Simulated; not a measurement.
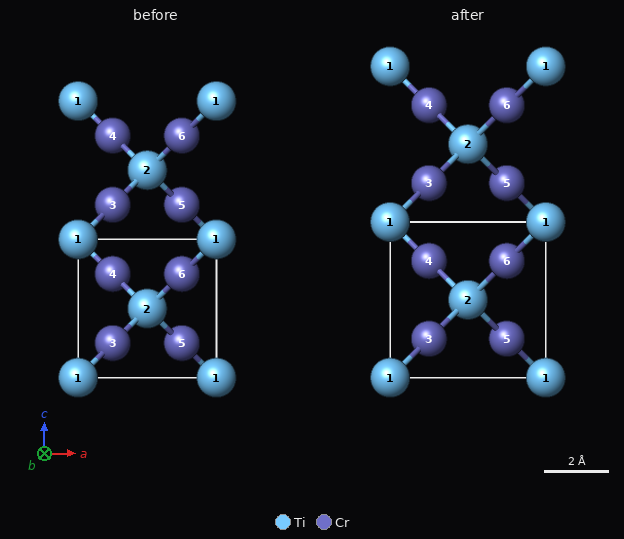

The structure of crystalline TiCr$_{2}$ (built on the cuprite_224 type) (coarse preliminary run) before (left) and after (right) a relaxation, at one scale.

The picture is a ball-and-stick view of the cell of the calculation, repeated 1 × 1 × 2 with one cell outlined, seen along the b axis.

Case: cuprite type (Pn-3m, No. 224).

These are results of an electronic-structure code, DFT PBE, scalar-relativistic, plane waves, PAW, not measurements.

Input
```yaml
crystal:
  lattice:
    - [4.3899257219, 0.0, 0.0]
    - [0.0, 4.3899257219, 0.0]
    - [0.0, 0.0, 4.3899257219]
  atoms:
    - { symbol: Ti, position: [0.0, 0.0, 0.0], spin: -0.14 }
    - { symbol: Ti, position: [0.5, 0.5, 0.5], spin: -0.14 }
    - { symbol: Cr, position: [0.25, 0.25, 0.25], spin: 2.08 }
    - { symbol: Cr, position: [0.25, 0.75, 0.75], spin: 2.08 }
    - { symbol: Cr, position: [0.75, 0.75, 0.25], spin: 2.08 }
    - { symbol: Cr, position: [0.75, 0.25, 0.75], spin: 2.08 }
basis:
  ecutwfc: 420
kpoints:
  mp_grid: { grid: [4, 4, 4] }
hamiltonian:
  xc: pbe
scf:
  occupations: { method: gaussian, width: 0.1 }
  lower_state_search: "off"
output:
  forces: true
  stress: true
  eigenvalues: true
  populations: true
magnetization:
  spin_polarized: true
relax:
  adjacent_minimum: "off"
  f_tol: 0.04
  max_steps: 70
  cell: { stress_tol: 0.4 }
```

Launched with:
```bash
dft run input.yaml --threads 1 --pin off --max-ram 2560MiB --backend cpu --events-out ev --progress --plain --runs-dir out
```

Describe what moved and what it gained.

Answer. The atoms keep their places relative to the cell (all moves are under 0.005 Å). Cell: a = b = c 4.390 → 4.940 Å (+12.5 %). Volume +42.5 %. Among the contacts that change: Ti1–Cr3 1.901 → 2.139 Å. The space group stays Pn-3m (No. 224). The energy falls by 606 meV per atom in 6 accepted moves (8 points after the start). All forces vanish by symmetry, so only the cell relaxes. Pressure: 45.45 GPa at the start and 0.06 GPa at the end. The SCF was repeated twice at an unchanged geometry on a basis and grid sized afresh for the cell, which shifted the energy by 26.4 meV per atom at most. The run took 24 s on 1 thread of AMD EPYC 9B45 (Zen 5) (shared host), peak memory 0.53 GiB.
